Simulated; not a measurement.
# GeSi₁₆: nudged elastic band (part 2 of 2)

Continued. System: GeSi₁₆ (defect cell, 17 atoms in the cell). Method: DFT PBEsol, scalar-relativistic, plane waves, PAW, PAW set soft_1, no spin polarisation; cutoff 420 eV, 2×2×2 k-mesh, Gaussian smearing of 0.02 eV. It belongs to a series of runs on one base structure; here: band between the two ends.

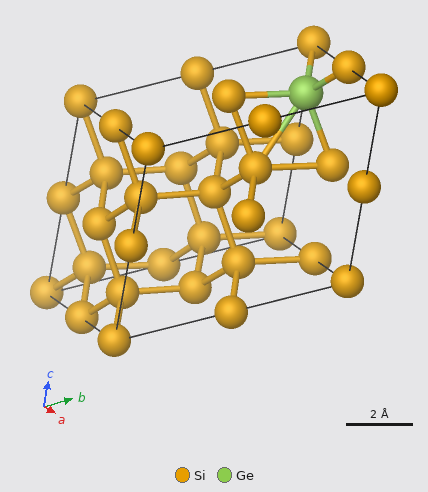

The starting structure (ball-and-stick view of the cell of the calculation, seen slightly off an axis). An atom can appear more than once, as a periodic image.

**Output, continued**
```
  k-point 1: bands = ["-17.4743", "-17.4743", "-17.3560", "-17.3559", "-17.3504", "-5.4050", "-4.4473", "-3.1140", "-2.8028", "-2.6184", "-2.4656", "-2.4335", "-2.3111", "-0.4071", "-0.1068", "0.2592", "0.4489", "0.5254", "0.5913", "1.4661", "2.5530", "2.6109", "2.8156", "2.9929", "3.2524", "3.3522", "3.3634", "4.2830", "4.3075", "4.4717", "4.5958", "4.6754", "4.8634", "5.6397", "5.9294", "5.9490", "6.0157", "6.5022", "7.0065", "7.5365", "8.0340", "8.1703", "8.3604", "8.6017", "8.6617", "9.7563", "9.7584", "9.9953", "10.1408", "10.2784", "10.6096", "10.8139", "10.8727", "10.9247", "11.3252", "11.4732"]
  k-point 2: bands = ["-17.4743", "-17.4743", "-17.3560", "-17.3559", "-17.3504", "-5.4049", "-4.4475", "-3.1140", "-2.8026", "-2.6186", "-2.4654", "-2.4336", "-2.3110", "-0.4069", "-0.1068", "0.2590", "0.4484", "0.5257", "0.5914", "1.4658", "2.5528", "2.6105", "2.8157", "2.9934", "3.2521", "3.3525", "3.3637", "4.2834", "4.3073", "4.4715", "4.5957", "4.6752", "4.8632", "5.6405", "5.9297", "5.9494", "6.0152", "6.5019", "7.0072", "7.5363", "8.0341", "8.1698", "8.3604", "8.6018", "8.6617", "9.7563", "9.7580", "9.9948", "10.1412", "10.2785", "10.6101", "10.8139", "10.8719", "10.9243", "11.3255", "11.4730"]
  k-point 7: bands = ["-17.4743", "-17.4743", "-17.3560", "-17.3559", "-17.3504", "-5.4051", "-4.4470", "-3.1140", "-2.8030", "-2.6181", "-2.4660", "-2.4335", "-2.3111", "-0.4084", "-0.1058", "0.2593", "0.4494", "0.5249", "0.5913", "1.4664", "2.5532", "2.6113", "2.8157", "2.9924", "3.2527", "3.3521", "3.3630", "4.2827", "4.3077", "4.4717", "4.5959", "4.6753", "4.8638", "5.6382", "5.9291", "5.9492", "6.0164", "6.5029", "7.0051", "7.5370", "8.0339", "8.1707", "8.3603", "8.6014", "8.6618", "9.7563", "9.7581", "9.9963", "10.1406", "10.2783", "10.6091", "10.8133", "10.8736", "10.9252", "11.3249", "11.4736"]
this run last wrote the band of iteration 13 to [file]; this run last wrote the band within `neb.f_tol` of iteration 11 to [file]
--- NEB band (6 images, 13 band iterations, 341 SCF iterations) ---
  forward barrier  = 0.327239 eV
  backward barrier = 0.327455 eV
  lagrangian_above_aufbau_ev (what the smearing adds, to first order; not taken off the barriers): saddle image -0.002634 eV, end points -0.000044 and -0.000044 eV
  climbing image's point = of an order that was not read
  energies are F+E_penalty+E_count in eV, relative to image 0
  image     s (Å)  Δ vs image 0  max|band force component| (eV/Å)
      0    0.0000      0.000000                                 —
      1    0.9269      0.273833                          2.104e-3
  *   2    1.8539      0.327239                          6.017e-3
      3    2.3271      0.272654                          4.022e-2
      4    2.8002      0.071659                          2.404e-3
      5    3.2735     -0.000216                                 —
  climbing-image geometry (image 2):
  cell:  # Å, volume = 320.2060 Å³
    - [0.0, 5.43, 5.43]
    - [5.43, 0.0, 5.43]
    - [5.43, 5.43, 0.0]
  atoms:
    - { symbol: Si, position: [0.05261814031259185, -0.017178395103124133, -0.0171633949344361] }
    - { symbol: Si, position: [0.13636994457582502, 0.12615097363699512, 0.12619811034751668] }
    - { symbol: Si, position: [-0.013635934917130645, 0.021185048907191882, 0.49674681540347265] }
    - { symbol: Si, position: [0.13628412232602058, 0.1261823554550062, 0.61240440901442] }
    - { symbol: Si, position: [-0.01370016066801924, 0.4967005827326817, 0.021283958179029477] }
    - { symbol: Si, position: [0.13623093147454124, 0.6123956926072546, 0.12623700216092826] }
    - { symbol: Si, position: [-0.01373882109155275, 0.49674586124633735, 0.49680357487875526] }
    - { symbol: Si, position: [0.03974817077902976, 0.6537273969358097, 0.6538106306303997] }
    - { symbol: Si, position: [0.5077421661436319, 0.00906221639497845, 0.009059266354755346] }
    - { symbol: Si, position: [0.6768328451634924, 0.10807157498951886, 0.10812099777438305] }
    - { symbol: Si, position: [0.5076787528084341, 0.009026665650343685, 0.47529728711297703] }
    - { symbol: Si, position: [0.6130927161549132, 0.1669965483616569, 0.6104048106997553] }
    - { symbol: Si, position: [0.5076215311757319, 0.47522664877523957, 0.009089838420520413] }
    - { symbol: Si, position: [0.6130118774067245, 0.6103694120510094, 0.16700484491934608] }
    - { symbol: Si, position: [0.4205586049494692, 0.5268303934180635, 0.526880029149444] }
    - { symbol: Si, position: [0.6129624812314037, 0.6105538764535069, 0.6106974057131211] }
    - { symbol: Ge, position: [0.597981220174894, 0.801101049487531, 0.8011236341756124] }
```

**The last band as extended XYZ (Å, eV, eV/Å)**
```
17
Lattice="0.0000 5.4300 5.4300 5.4300 0.0000 5.4300 5.4300 5.4300 0.0000" Properties=species:S:1:pos:R:3:forces:R:3 image=0 energy=-14193.31052
Si    0.0285   -0.0447   -0.0504   -0.0083   0.0030   0.0022
Si    1.3947    1.3604    1.3558    0.0166   0.0001   0.0029
Si    2.7126    2.7248   -0.0078   -0.0052  -0.0141   0.0166
Si    4.0795    4.0202    1.3590   -0.0018   0.0062   0.0025
Si    2.7141   -0.0028    2.7193   -0.0069   0.0121  -0.0154
Si    4.0802    1.3626    4.0153    0.0008  -0.0024   0.0062
Si    5.4509    2.7283    2.7245   -0.0026  -0.0175  -0.0203
Si    6.8001    4.0768    4.0710    0.0017  -0.0001  -0.0004
Si    0.0273    2.7632    2.7632   -0.0091  -0.0041  -0.0079
Si    1.3563    4.0724    4.0727    0.0056   0.0015  -0.0021
Si    2.6945    5.3800    2.7695    0.0054   0.0019  -0.0053
Si    4.0789    6.7876    4.1286   -0.0010  -0.0007  -0.0090
Si    2.6966    2.7677    5.3763    0.0039  -0.0005  -0.0001
Si    4.0798    4.1286    6.7840    0.0016  -0.0047   0.0044
Si    5.4502    5.4228    5.4195   -0.0016   0.0164   0.0191
Si    6.7607    6.7901    6.7871   -0.0149  -0.0033   0.0039
Ge    9.4993    6.7866    6.7874    0.0158   0.0062   0.0028
17
Lattice="0.0000 5.4300 5.4300 5.4300 0.0000 5.4300 5.4300 5.4300 0.0000" Properties=species:S:1:pos:R:3:forces:R:3 image=1 energy=-14193.03668
Si   -0.1615    0.1685    0.1670    0.0065  -0.0067  -0.0068
Si    1.3876    1.4172    1.4156    0.0015   0.0043   0.0043
Si    2.7948    2.6422    0.0198   -0.0215   0.0217  -0.0028
Si    4.0202    4.0491    1.4157   -0.0046  -0.0011   0.0043
Si    2.7949    0.0213    2.6405   -0.0216  -0.0028   0.0218
Si    4.0203    1.4172    4.0474   -0.0046   0.0043  -0.0011
Si    5.4163    2.6421    2.6405    0.0030   0.0218   0.0219
Si    6.9844    3.8829    3.8812   -0.0864   0.0864   0.0865
Si    0.0946    2.8256    2.8241   -0.0154   0.0229   0.0228
Si    1.1783    4.2585    4.2569   -0.0082   0.0081   0.0081
Si    2.6118    5.3419    2.8245   -0.0237   0.0147   0.0229
Si    4.1780    6.6891    4.1824   -0.0402   0.0405  -0.0232
Si    2.6119    2.8260    5.3402   -0.0237   0.0228   0.0148
Si    4.1781    4.1838    6.6875   -0.0402  -0.0229   0.0406
Si    5.6278    5.2393    5.2376   -0.0733   0.0729   0.0728
Si    6.6834    6.6889    6.6873    0.0235   0.0403   0.0404
Ge    9.2078    7.0884    7.0868    0.3287  -0.3271  -0.3271
17
Lattice="0.0000 5.4300 5.4300 5.4300 0.0000 5.4300 5.4300 5.4300 0.0000" Properties=species:S:1:pos:R:3:forces:R:3 image=2 energy=-14192.98328
Si   -0.1865    0.1925    0.1924    0.0015  -0.0012  -0.0011
Si    1.3703    1.4257    1.4255   -0.0013   0.0015   0.0011
Si    2.8124    2.6233    0.0410    0.0005   0.0003   0.0002
Si    4.0105    4.0654    1.4252   -0.0021   0.0019   0.0007
Si    2.8127    0.0412    2.6227    0.0007   0.0003   0.0003
Si    4.0108    1.4252    4.0650   -0.0018   0.0008   0.0022
Si    5.3950    2.6230    2.6227   -0.0006  -0.0005  -0.0003
Si    7.0999    3.7660    3.7656    0.0057  -0.0054  -0.0054
Si    0.0984    2.8062    2.8062   -0.0035  -0.0018  -0.0005
Si    1.1739    4.2623    4.2620    0.0018  -0.0005   0.0000
Si    2.6299    5.3376    2.8057    0.0028   0.0012   0.0021
Si    4.2213    6.6436    4.2359   -0.0025   0.0006   0.0014
Si    2.6298    2.8057    5.3369    0.0016   0.0020   0.0004
Si    4.2211    4.2355    6.6430   -0.0040  -0.0002   0.0001
Si    5.7216    5.1446    5.1443   -0.0011   0.0008   0.0002
Si    6.6314    6.6445    6.6437    0.0017   0.0034   0.0014
Ge    8.7001    7.5971    7.5970    0.0006  -0.0033  -0.0028
17
Lattice="0.0000 5.4300 5.4300 5.4300 0.0000 5.4300 5.4300 5.4300 0.0000" Properties=species:S:1:pos:R:3:forces:R:3 image=3 energy=-14193.03786
Si   -0.1507    0.1537    0.1547    0.0545  -0.0610  -0.0617
Si    1.3739    1.4174    1.4186    0.0204  -0.0301  -0.0302
Si    2.7894    2.6386    0.0322   -0.0005   0.0057  -0.0318
Si    4.0195    4.0534    1.4185    0.0259  -0.0274  -0.0293
Si    2.7896    0.0304    2.6391   -0.0007  -0.0316   0.0061
Si    4.0196    1.4171    4.0539    0.0259  -0.0292  -0.0278
Si    5.4132    2.6395    2.6402    0.0311   0.0052   0.0055
Si    7.0030    3.8646    3.8657   -0.0956   0.0997   0.1000
Si    0.1069    2.7974    2.7982    0.0116  -0.0299  -0.0297
Si    1.2053    4.2304    4.2317    0.0563  -0.0562  -0.0562
Si    2.6357    5.3277    2.7947    0.0363  -0.0350  -0.0351
Si    4.1945    6.6466    4.1774    0.0176   0.0064  -0.0891
Si    2.6361    2.7936    5.3286    0.0365  -0.0355  -0.0365
Si    4.1940    4.1753    6.6469    0.0179  -0.0893   0.0080
Si    5.6652    5.2087    5.2101   -0.0560   0.0560   0.0558
Si    6.7044    6.6607    6.6605    0.0981   0.0024   0.0043
Ge    8.4772    7.8417    7.8440   -0.2794   0.2498   0.2478
17
Lattice="0.0000 5.4300 5.4300 5.4300 0.0000 5.4300 5.4300 5.4300 0.0000" Properties=species:S:1:pos:R:3:forces:R:3 image=4 energy=-14193.23886
Si   -0.0856    0.0829    0.0850    0.0514  -0.0545  -0.0547
Si    1.3669    1.3793    1.3817    0.0064  -0.0342  -0.0343
Si    2.7597    2.6691    0.0358   -0.0080   0.0094  -0.0078
Si    4.0484    4.0602    1.3870    0.0285  -0.0054  -0.0304
Si    2.7595    0.0327    2.6714   -0.0082  -0.0078   0.0097
Si    4.0483    1.3847    4.0622    0.0284  -0.0302  -0.0054
Si    5.4149    2.6764    2.6785    0.0111   0.0136   0.0137
Si    6.8826    3.9980    4.0010   -0.0687   0.0756   0.0756
Si    0.0737    2.7518    2.7541   -0.0102  -0.0389  -0.0388
Si    1.2666    4.1678    4.1703    0.0495  -0.0490  -0.0492
Si    2.6782    5.3494    2.7566    0.0370   0.0042  -0.0348
Si    4.1521    6.6832    4.1460   -0.0158   0.0132  -0.0330
Si    2.6782    2.7543    5.3511    0.0369  -0.0348   0.0039
Si    4.1516    4.1426    6.6849   -0.0157  -0.0325   0.0137
Si    5.5629    5.3134    5.3163   -0.0532   0.0578   0.0579
Si    6.7439    6.6980    6.6992    0.0340   0.0145   0.0150
Ge    8.2987    8.0106    8.0136   -0.1036   0.0992   0.0987
17
Lattice="0.0000 5.4300 5.4300 5.4300 0.0000 5.4300 5.4300 5.4300 0.0000" Properties=species:S:1:pos:R:3:forces:R:3 image=5 energy=-14193.31073
Si    0.0048   -0.0019    0.0017   -0.0006   0.0003  -0.0003
Si    1.3512    1.3484    1.3522   -0.0016  -0.0001   0.0006
Si    2.7198    2.7131    0.0575   -0.0003   0.0002   0.0004
Si    4.0885    4.0777    1.3522    0.0024   0.0002   0.0000
Si    2.7198    0.0531    2.7168    0.0001   0.0003  -0.0001
Si    4.0885    1.3484    4.0813    0.0027  -0.0006   0.0003
Si    5.4027    2.7130    2.7167    0.0022   0.0000   0.0000
Si    6.7694    4.1210    4.1255   -0.0030  -0.0023  -0.0029
Si    0.0370    2.7130    2.7168   -0.0012   0.0003  -0.0003
Si    1.3511    4.0777    4.0813   -0.0016  -0.0004  -0.0002
Si    2.7198    5.3730    2.7167   -0.0003  -0.0004  -0.0003
Si    4.1001    6.7358    4.1247    0.0019   0.0003  -0.0008
Si    2.7198    2.7130    5.3761    0.0001   0.0001  -0.0003
Si    4.1003    4.1202    6.7388    0.0009  -0.0007   0.0013
Si    5.4340    5.4281    5.4317   -0.0004  -0.0001   0.0001
Si    6.7694    6.7350    6.7380   -0.0030   0.0025   0.0029
Ge    8.1486    8.1431    8.1467    0.0017   0.0003  -0.0004
```

The run was set up as follows.

**Input**
```yaml
crystal:
  lattice:
    - [0.0, 5.43, 5.43]
    - [5.43, 0.0, 5.43]
    - [5.43, 5.43, 0.0]
  atoms:
    - { symbol: Si, position: [-0.01137915, 0.00209737, 0.00315099] }
    - { symbol: Si, position: [0.12168073, 0.1279984, 0.12884845] }
    - { symbol: Si, position: [0.00040644, -0.00184169, 0.50140336] }
    - { symbol: Si, position: [0.1196838, 0.13059418, 0.62069001] }
    - { symbol: Si, position: [0.00021571, 0.50057448, -0.00073948] }
    - { symbol: Si, position: [0.11948765, 0.6199705, 0.13145404] }
    - { symbol: Si, position: [0.000174, 0.50157787, 0.50227002] }
    - { symbol: Si, position: [0.12409971, 0.62563195, 0.626695] }
    - { symbol: Si, position: [0.50636207, 0.00251131, 0.00251815] }
    - { symbol: Si, position: [0.62511024, 0.12492139, 0.12486481] }
    - { symbol: Si, position: [0.50230175, 0.00774063, 0.48849242] }
    - { symbol: Si, position: [0.62958268, 0.13075184, 0.62042876] }
    - { symbol: Si, position: [0.50159869, 0.48850584, 0.00811044] }
    - { symbol: Si, position: [0.62917168, 0.62017764, 0.13116555] }
    - { symbol: Si, position: [0.49652058, 0.50155419, 0.50216038] }
    - { symbol: Si, position: [0.62766501, 0.62225912, 0.62281433] }
    - { symbol: Ge, position: [0.37519549, 0.87478469, 0.87463297] }
basis:
  ecutwfc: 420.0
kpoints:
  mp_grid: { grid: [2, 2, 2] }
hamiltonian:
  xc: pbesol
  pseudopotentials: { kind: paw, paw: { folder: soft_1 } }
scf:
  occupations: { method: gaussian, width: 0.02 }
  lower_state_search: "off"
neb:
  images: 4
  f_tol: 0.05
  max_iterations: 29
  order_check: false
  climbing: immediate
  final_atoms:
    - { symbol: Si, position: [-0.00046165, 0.00078192, 0.00010762] }
    - { symbol: Si, position: [0.12425568, 0.12476507, 0.12406635] }
    - { symbol: Si, position: [0.00466946, 0.00591171, 0.49497984] }
    - { symbol: Si, position: [0.12351353, 0.12550834, 0.62744686] }
    - { symbol: Si, position: [0.00460463, 0.49572062, 0.00517039] }
    - { symbol: Si, position: [0.12350386, 0.62811169, 0.12482711] }
    - { symbol: Si, position: [0.00249898, 0.49782319, 0.49714148] }
    - { symbol: Si, position: [0.13601331, 0.62374101, 0.62292408] }
    - { symbol: Si, position: [0.49657553, 0.00376445, 0.00304797] }
    - { symbol: Si, position: [0.62687957, 0.12474323, 0.1240849] }
    - { symbol: Si, position: [0.49446034, 0.00585435, 0.49503725] }
    - { symbol: Si, position: [0.62251153, 0.13710029, 0.61797421] }
    - { symbol: Si, position: [0.49441158, 0.49565972, 0.00522792] }
    - { symbol: Si, position: [0.62235632, 0.61868318, 0.13643198] }
    - { symbol: Si, position: [0.4996093, 0.50070507, 0.50003702] }
    - { symbol: Si, position: [0.61728354, 0.62360712, 0.62305657] }
    - { symbol: Ge, position: [0.74964534, 0.75067423, 0.7499962] }
```

Command:
```bash
dft run input.yaml --threads 1 --pin off --max-ram 3072MiB --backend cpu --events-out ev --progress --plain --runs-dir out
```

**Key numbers**

```json
{"quantity": "outcome", "value": "converged"}
{"quantity": "highest image above the start", "value": "0.327 eV"}
{"quantity": "highest image above the end", "value": "0.328 eV"}
{"quantity": "electrons treated", "value": "78"}
{"quantity": "hardware", "value": "1 thread of Arm Neoverse V2, 24 GiB of memory available, shared host"}
{"quantity": "wall time", "value": "5.2 min"}
{"quantity": "peak memory", "value": "0.8 GiB"}
```

The program warns: the PAW datasets were made with another functional. The k-point mesh may be coarse for a cell of this size, so the results may not be converged. Whether the highest image is a saddle point, and of what order, was not checked.
